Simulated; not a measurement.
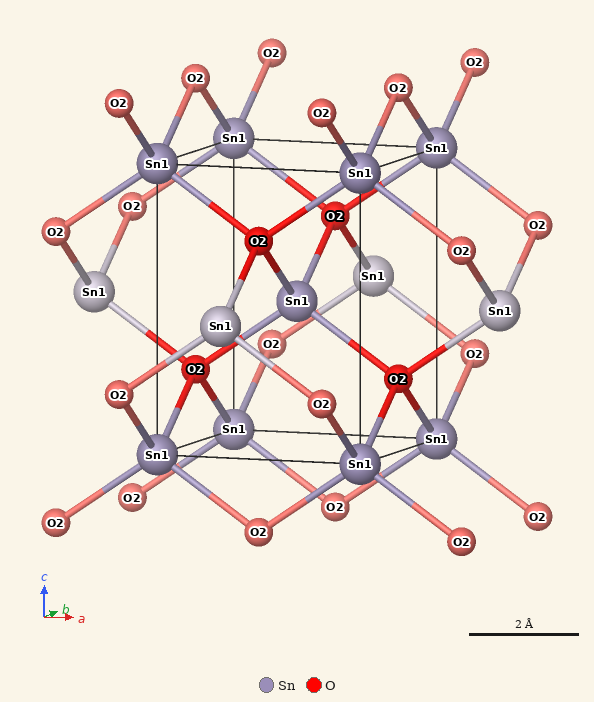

Fig. 1: The structure as given in the input (ball-and-stick view of the cell 2 times as large as that of the calculation, set on its symmetry axes, seen slightly off an axis; neighbours outside the cell are drawn fainter; atoms are numbered from 1 in the order of the input).

## SnO: a changed input and its effect

System: SnO (2 atoms in the cell).
Method of the first run: DFT, PBE, plane waves, PAW, no spin polarisation.

The structure was built on a prototype by a generator. The geometry comes from this level: r2SCAN (a point of a series of strains). Text and figures count atoms from 1; the logs count them from 0 in places.

**The input, the first run**
```yaml
crystal:
  lattice:
    - [0.0, 2.8292719262, 2.7082147278]
    - [2.8292719262, 0.0, 2.7082147278]
    - [2.8292719262, 2.8292719262, 0.0]
  atoms:
    - { symbol: Sn, position: [0.0, 0.0, 0.0] }
    - { symbol: O, position: [0.25, 0.25, 0.25] }
kpoints:
  mp_grid: { grid: [8, 8, 8] }
  band_path:
    path:
      - [0.0, 0.0, 0.0]
      - [-0.5, -0.5, 0.0]
      - [-0.375, -0.375, 0.25]
      - [-0.375, 0.0, 0.375]
      - [0.0, 0.0, 0.5]
      - [-0.5, -0.25, 0.25]
      - [-0.5, -0.4, 0.1]
    npoints: 1
hamiltonian:
  xc: pbe
scf:
  occupations: { method: fermi_dirac, width: 0.02 }
  n_extra_bands: 4
output:
  forces: true
  stress: true
  eigenvalues: true
```

Command:
```bash
dft run input.yaml --threads 4 --pin off --max-ram 3686MiB --backend cpu --events-out ev --progress --plain --runs-dir out
```

Hardware: 4 threads of an x86-64 CPU, shared host.

**Output, shortened to warnings, some set-up lines, iterations and results (the first run)**
```
Basis set: ecut = 420 eV, 845 PW (Γ), exchange–correlation on 54×54×54 points (8 copies of the dense FFT grid, shifted against one another)
Symmetry: 8 space group operations
k-points: 59 of 512 (time reversal used)
Initial density: superposition of atomic densities (neutral atoms: chi_scale 0, normalization atom), corrected by the library's trained network
[...]
SCF iter   1: F=—  HF=-6590.764136 eV  |F-HF|=—  |Δ(HF+E_count)|=         —  Δρ=4.03e-3  dr2=7.27e-3  ethr=1.77e-3  ⟨swp⟩=5.9  Hψ=4718  notcnv=0
SCF iter   2: F=—  HF=-6590.764863 eV  |F-HF|=—  |Δ(HF+E_count)|=   7.27e-4  Δρ=6.10e-3  dr2=1.62e-2  ethr=3.64e-5  ⟨swp⟩=2.5  Hψ=1878  notcnv=0
SCF iter   3: F=—  HF=-6590.761942 eV  |F-HF|=—  |Δ(HF+E_count)|=   2.92e-3  Δρ=4.87e-4  dr2=4.27e-5  ethr=3.64e-5  ⟨swp⟩=2.0  Hψ=1306  notcnv=0
SCF iter   4: F=—  HF=-6590.762124 eV  |F-HF|=—  |Δ(HF+E_count)|=   1.82e-4  Δρ=2.46e-4  dr2=2.47e-5  ethr=2.13e-7  ⟨swp⟩=2.0  Hψ=1652  notcnv=0
SCF iter   5: F=—  HF=-6590.762109 eV  |F-HF|=—  |Δ(HF+E_count)|=   1.43e-5  Δρ=7.75e-5  dr2=2.80e-6  ethr=1.24e-7  ⟨swp⟩=2.0  Hψ=1133  notcnv=0
SCF iter   6: F=—  HF=-6590.762109 eV  |F-HF|=—  |Δ(HF+E_count)|=   4.43e-7  Δρ=3.48e-5  dr2=5.23e-7  ethr=1.40e-8  ⟨swp⟩=2.0  Hψ=1418  notcnv=0
SCF iter   7: F=-6590.762109 eV  HF=-6590.762109 eV  |F-HF|=2.48e-8  |Δ(HF+E_count)|=   2.02e-7  Δρ=7.45e-6  dr2=2.13e-8  ethr=5.00e-10  ⟨swp⟩=6.0  Hψ=3849  notcnv=0
SCF 1 converged in 7 iterations: F = -6590.762109 eV  dr2 = 2.13e-8
NSCF: frozen V_eff on 7 k-points
SCF converged after 7 iterations
Free energy (F): -6590.762109 eV
Harris-Foulkes:  -6590.762109 eV  (|F-HF|=2.48e-8)
Internal energy: -6590.761710 eV  (E = F + TS)
E sigma→0 (E₀):  -6590.761909 eV
Entropy (-TS):   -0.000399 eV (-0.199 meV/atom)
Fermi energy:    7.334975 eV
--- Per-component energies (eV) ---
  E_band       = -136.851268
  E_kinetic    = 356.767229
  E_local      = -1402.604005  (includes V_loc(G=0)·N_el)
  E_nonlocal   = 14.949633
  E_hartree    = 733.778658
  E_xc         = -456.260486
  E_vxc        = -189.492096  (∫ρ·V_xc dr)
  E_paw        = -4289.834429  (= ΣΔE_a)
  E_vpaw       = -384.035142  (= ΣTr[D̂ρ^β])
  E_aug_tail   = 0.002310  (compensation charges beyond the density's cutoff)
  E_ewald      = -1547.560621
  E_smearing   = -0.000399  (= −TS)
  E_closure    = 0.000000  (closes the sum)
  Σ components = -6590.762109   (vs F -6590.762109, Δ=0.00e0)
--- Forces (eV/Å), atoms counted from 1 ---
  atom   1  Sn    -0.00000000     0.00000000     0.00000000
  atom   2  O      0.00000000     0.00000000    -0.00000000
  max |Σ_I F_I| component: 5.55e-17 eV/Å
--- Stress (GPa, compression-positive) ---
       -3.025284      -0.000000       0.000000
        0.000000      -3.025284       0.000000
        0.000000       0.000000      -2.590382
  P = ⅓ Tr σ = -2.8803 GPa (-28.803 kbar)
```

For the second run the input was changed thus:
```diff
-  xc: pbe
+  xc: r2scan
+  write_density: true
+  write_potential: true
+  elf: true
+  volumetric_format: npy
```

What does this change do to the results?

The total energies belong to different methods, so their difference says nothing on which is more stable or more accurate. The pressure goes from −2.88 to −5.21 GPa. The functional changes from PBE to r2SCAN. The number of SCF iterations is the same. The default cutoff goes from 420 to 500 eV with the change. The plane waves at Γ go from 845 to 1097.

**Output, shortened to warnings, some set-up lines, iterations and results (the second run)**
```
Basis set: ecut = 500 eV, 1097 PW (Γ), exchange–correlation on 120×120×120 points (64 copies of the dense FFT grid, shifted against one another)
Symmetry: 8 space group operations
k-points: 59 of 512 (time reversal used)
Initial density: superposition of atomic densities (neutral atoms: chi_scale 0, normalization atom), corrected by the library's trained network
[...]
SCF iter   1: F=—  HF=-6605.983741 eV  |F-HF|=—  |Δ(HF+E_count)|=         —  Δρ=5.65e-3  dr2=1.38e-2  dr2_τ=2.58e-2  ethr=1.77e-3  ⟨swp⟩=6.0  Hψ=4811  notcnv=0
SCF iter   2: F=—  HF=-6606.003770 eV  |F-HF|=—  |Δ(HF+E_count)|=   2.00e-2  Δρ=5.01e-3  dr2=5.93e-3  dr2_τ=1.21e-3  ethr=6.89e-5  ⟨swp⟩=3.4  Hψ=2213  notcnv=0
SCF iter   3: F=—  HF=-6606.003085 eV  |F-HF|=—  |Δ(HF+E_count)|=   6.85e-4  Δρ=2.02e-3  dr2=2.25e-3  dr2_τ=1.58e-4  ethr=2.97e-5  ⟨swp⟩=2.0  Hψ=1352  notcnv=0
SCF iter   4: F=—  HF=-6606.002766 eV  |F-HF|=—  |Δ(HF+E_count)|=   3.20e-4  Δρ=7.91e-4  dr2=1.70e-4  dr2_τ=1.09e-5  ethr=1.12e-5  ⟨swp⟩=2.1  Hψ=1059  notcnv=0
SCF iter   5: F=—  HF=-6606.002758 eV  |F-HF|=—  |Δ(HF+E_count)|=   7.04e-6  Δρ=2.70e-4  dr2=1.38e-5  dr2_τ=1.48e-6  ethr=8.48e-7  ⟨swp⟩=2.5  Hψ=1382  notcnv=0
SCF iter   6: F=—  HF=-6606.002760 eV  |F-HF|=—  |Δ(HF+E_count)|=   1.62e-6  Δρ=6.01e-5  dr2=8.59e-7  dr2_τ=4.20e-8  ethr=6.92e-8  ⟨swp⟩=2.4  Hψ=1337  notcnv=0
SCF iter   7: F=-6606.002760 eV  HF=-6606.002760 eV  |F-HF|=8.89e-9  |Δ(HF+E_count)|=   3.31e-7  Δρ=1.08e-5  dr2=4.55e-8  dr2_τ=1.04e-9  ethr=5.00e-10  ⟨swp⟩=6.8  Hψ=5175  …
SCF 1 converged in 7 iterations: F = -6606.002760 eV  dr2 = 4.55e-8
NSCF: frozen V_eff on 7 k-points
SCF converged after 7 iterations
Free energy (F): -6606.002760 eV
Harris-Foulkes:  -6606.002760 eV  (|F-HF|=8.89e-9)
Internal energy: -6606.002358 eV  (E = F + TS)
E sigma→0 (E₀):  -6606.002559 eV
Entropy (-TS):   -0.000402 eV (-0.201 meV/atom)
Fermi energy:    7.244105 eV
--- Per-component energies (eV) ---
  E_band       = -150.786151
  E_kinetic    = 357.271957
  E_local      = -1403.542430  (includes V_loc(G=0)·N_el)
  E_nonlocal   = 13.804204
  E_hartree    = 735.287846
  E_xc         = -447.938770
  E_vxc        = -209.773500  (∫ρ·V_xc dr)
  E_paw        = -4314.028878  (= ΣΔE_a)
  E_vpaw       = -392.757043  (= ΣTr[D̂ρ^β])
  E_aug_tail   = 0.000954  (compensation charges beyond the density's cutoff)
  E_vtau       = 13.638144  (kinetic-family band-sum trace: ∫τ·v_τ [+ j·A + Jᵃ·Aᵃ] dr)
  E_ewald      = -1547.560621
  E_core_change = 0.703379  (= ΣΔE_core)
  E_smearing   = -0.000402  (= −TS)
  E_closure    = 0.000000  (closes the sum)
  Σ components = -6606.002760   (vs F -6606.002760, Δ=0.00e0)
--- Forces (eV/Å), atoms counted from 1 ---
  atom   1  Sn    -0.00000000    -0.00000000     0.00000000
  atom   2  O      0.00000000     0.00000000     0.00000000
  max |Σ_I F_I| component: 0.00e0 eV/Å
--- Stress (GPa, compression-positive) ---
       -5.363147       0.000000       0.000000
        0.000000      -5.363147       0.000000
       -0.000000       0.000000      -4.896927
  P = ⅓ Tr σ = -5.2077 GPa (-52.077 kbar)
```

**The two runs side by side**

| quantity | the first run | the second run |
| --- | --- | --- |
| outcome | converged | converged |
| free energy per atom (eV) | −3295.3811 | −3303.0014 |
| gap on the mesh (eV) | 0.00 | 0.00 |
| pressure (GPa) | −2.88 | −5.21 |
| largest force (eV/Å) | 0.000 | 0.000 |
| SCF iterations | 7 | 7 |
| irreducible k-points | 59 | 59 |
| plane waves at Γ | 845 | 1097 |
| wall time (shared host) | 4.5 s | 11 s |

For the second run: The cell is under a tension of 5.2 GPa at this level, so it is not at its volume of zero pressure.
